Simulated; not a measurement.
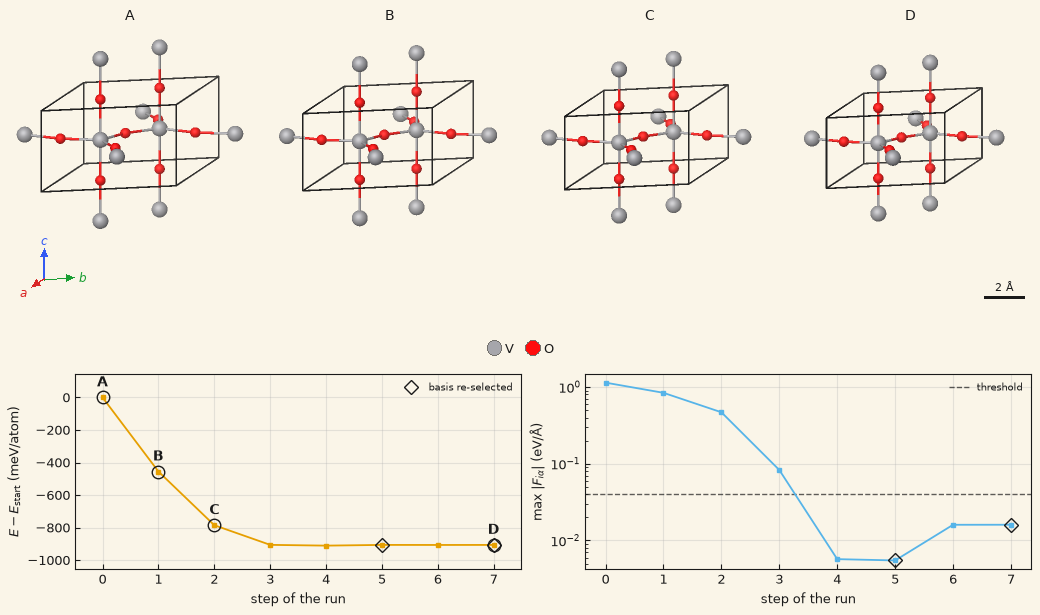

Frames of a relaxation of crystalline V₂O₅ (a generated structure, set up in P-62m) (coarse preliminary run), marked on the history of the run. A ball-and-stick model of the cell of the calculation, seen slightly off an axis.

Method: DFT PBE, scalar-relativistic, plane waves, PAW. (plane-wave cutoff 420 eV; k-point mesh 3 × 3 × 4; occupations gaussian; smearing width 0.1 eV; collinear spin; cell and atoms relaxed; force threshold 0.04 eV/Å; at most 70 steps)

Describe the path.

Answer. After 5 accepted moves (7 points after the start) the energy has fallen by 906 meV per atom. Largest force component: 1.1 eV/Å at the start, 0.016 eV/Å at the end. Pressure: −22.16 GPa at the start and 0.02 GPa at the end. The SCF was repeated twice at an unchanged geometry on a basis and grid sized afresh for the cell, which shifted the energy by 4.4 meV per atom at most. The largest moves relative to the cell, 0.098 Å, are those of O atoms. V stays in place. The volume changes by −33.3 %, with a = b 6.993 → 6.124 Å (−12.4 %), c 4.208 → 3.658 Å (−13.1 %). Near-neighbour distances that change, for instance: O–V 2.104 → 1.829 Å, O–V 2.049 → 1.780 Å. Among the angles between lasting bonds that change: V–O–V 160.3° → 166.6°. The space group stays P-62m (No. 189). The program noted that the starting moments weren't kept. From step 0 to 1: O atoms move most (0.05 Å), volume −12.3 %, energy −455 meV per atom. From step 1 to 2: O atoms move most (0.04 Å), volume −12.7 %, energy −330 meV per atom. From step 2 to 7: O atoms move most (0.02 Å), volume −12.9 %, energy −121 meV per atom.

```
step  E − E(0), meV/atom  largest force component, eV/Å  pressure, GPa  volume, Å³/atom                      note
   0                0.00                         1.1397         -22.16           25.457                          
   1             -455.15                         0.8398         -20.23           22.317                          
   2             -785.06                         0.4687         -13.51           19.484                          
   3             -905.76                         0.0829           4.00           16.604                          
   4             -910.43                         0.0057           0.00           17.048                          
   5             -906.02                         0.0055          -0.48           17.048  same geometry, new basis
   6             -906.36                         0.0160           0.04           16.974                          
   7             -906.12                         0.0160           0.02           16.974  same geometry, new basis
```

Cost: the PBE cell relaxation behind this (7 atoms in its input) took 2.1 min (wall time) on one thread of Arm Neoverse V1, with a peak memory of 0.43 GiB. Launch command: `dft run input.yaml --threads 1 --pin off --max-ram 2560MiB --backend cpu --events-out ev --progress --plain --runs-dir out`. The host was shared, and the program was a development build.
